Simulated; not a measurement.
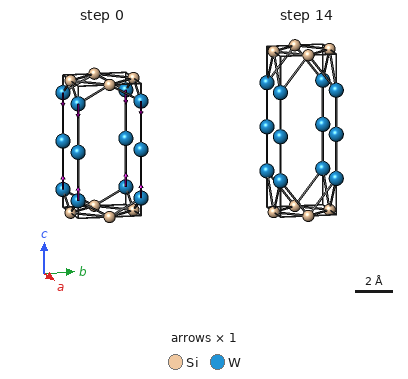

The structure of a crystal of Si₂W₃ (a generated structure, set up in P4/mmm) (coarse preliminary run) before (left) and after (right) a relaxation, at one scale. The purple arrows give the displacements (the part carried along by the change of the cell is left out), at their true length.

A ball-and-stick model of the cell of the calculation, seen from a free direction.

Computed with DFT PBE, scalar-relativistic, plane waves, PAW.

The input:
```yaml
crystal:
  lattice:
    - [3.57741431, 0.0, 0.0]
    - [0.0, 3.57741431, 0.0]
    - [0.0, 0.0, 7.42431623]
  atoms:
    - { symbol: Si, position: [0.5, 0.0, 0.0] }
    - { symbol: Si, position: [0.0, 0.5, 0.0] }
    - { symbol: W, position: [0.0, 0.0, 0.13301175] }
    - { symbol: W, position: [0.0, 0.0, 0.86698825] }
    - { symbol: W, position: [0.0, 0.0, 0.5] }
basis:
  ecutwfc: 420
kpoints:
  mp_grid: { grid: [6, 6, 4] }
hamiltonian:
  xc: pbe
scf:
  occupations: { method: gaussian, width: 0.1 }
  lower_state_search: "off"
output:
  forces: true
  stress: true
  eigenvalues: true
relax:
  adjacent_minimum: "off"
  f_tol: 0.04
  max_steps: 70
  cell: { stress_tol: 0.4 }
```

Command:
```bash
dft run input.yaml --threads 1 --pin off --max-ram 2560MiB --backend cpu --events-out ev --progress --plain --runs-dir out
```

> Summarise the run.

After 11 accepted moves (14 points after the start) the energy has fallen by 3799 meV per atom. The largest force component goes from 37 to 0.016 eV/Å. The pressure goes from 97.47 to 0.03 GPa. The line search rejected the trial step at point 9 of the run, counted from 0. The SCF was repeated twice at an unchanged geometry on a basis and grid sized afresh for the cell, which shifted the energy by 4.5 meV per atom at most. The largest moves relative to the cell, 0.83 Å, are those of W3 and W4. W4 goes along −c. Si stays in place. Cell: a = b 3.577 → 3.175 Å (−11.2 %), c 7.424 → 9.031 Å (+21.6 %). Volume −4.2 %. Near-neighbour distances that change, for instance: W3–W4 1.975 → 4.072 Å, Si1–W3 2.043 → 2.582 Å, W3–W3 3.577 → 3.175 Å, Si1–Si2 2.530 → 2.245 Å. Near contacts open: W3–W4 (1.98 → 4.07 Å). Bond angles that change, for instance: Si1–W3–Si1 122.2° → 75.9°, Si1–W3–W5 118.9° → 142.1°. The space group stays P4/mmm (No. 123). The run took 78 s on 1 thread of Intel(R) Xeon(R) Platinum 8259CL CPU @ 2.50GHz (Skylake/Cascade Lake) (shared host), peak memory 0.42 GiB.
